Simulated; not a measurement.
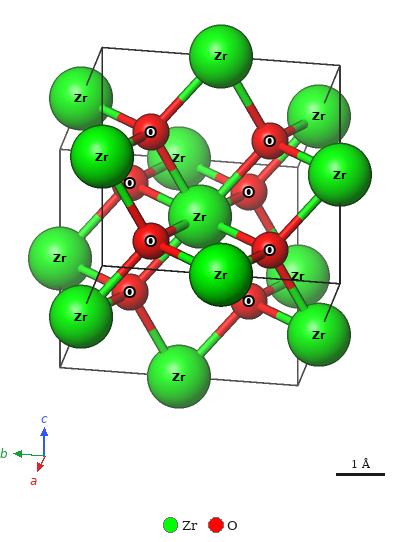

**Figure 1.** The structure as given in the input (ball-and-stick view of the cell 4 times as large as that of the calculation, set on its symmetry axes, seen at an oblique angle). Near neighbours in the crystal (not all of them lie inside the picture): Zr has 8 O at 2.20 Å; O has 4 Zr at 2.20 Å.

**Run report: ZrO2, single-point calculation**

ZrO2 (Fm-3m, 3 atoms in the cell), set up with DFT, PBE, dispersion d3bj, plane waves, PAW.

The structure was made by a generator, so it may or may not be a known phase.

## The input
```yaml
crystal:
  lattice:
    - [0.0, 2.5437767819, 2.5437767819]
    - [2.5437767819, 0.0, 2.5437767819]
    - [2.5437767819, 2.5437767819, 0.0]
  atoms:
    - { symbol: Zr, position: [0.5, 0.5, 0.5] }
    - { symbol: O, position: [0.75, 0.75, 0.75] }
    - { symbol: O, position: [0.25, 0.25, 0.25] }
basis:
  ecutwfc: 420
kpoints:
  mp_grid: { grid: [8, 8, 8], kspacing: 0.3 }
hamiltonian:
  xc: pbe
  dispersion: d3bj
scf:
  occupations: { method: fixed }
  max_iter: 50
output:
  forces: true
  eigenvalues: true
  stress: true
```

Hardware: 1 thread of Intel Xeon (Granite Rapids), 16 GiB of memory available, shared host.

Launched with:
```bash
dft run input.yaml --threads 1 --pin off --max-ram 2048MiB --backend cpu --events-out ev --progress --plain --runs-dir out
```

## Log
```
Error: invalid value for `kpoints.mp_grid.kspacing`: mutually exclusive with `grid` — set one or the other
```

## Outcome

- outcome: refused by the program
- space group (tolerance 0.01 Å): Fm-3m (225)

## What went wrong

The input was spoiled on purpose: a mesh with a zero or a mesh and a spacing (`kpoints.mp_grid.kspacing`). The program refused the input: “invalid value for `kpoints.mp_grid.kspacing`: mutually exclusive with `grid` — set one or the other”

The run behind this (3 atoms in its input) lasted 0.05 s of wall time on one thread of Intel Xeon 6975P-C (Granite Rapids). The machine was shared, and the program was a development build.
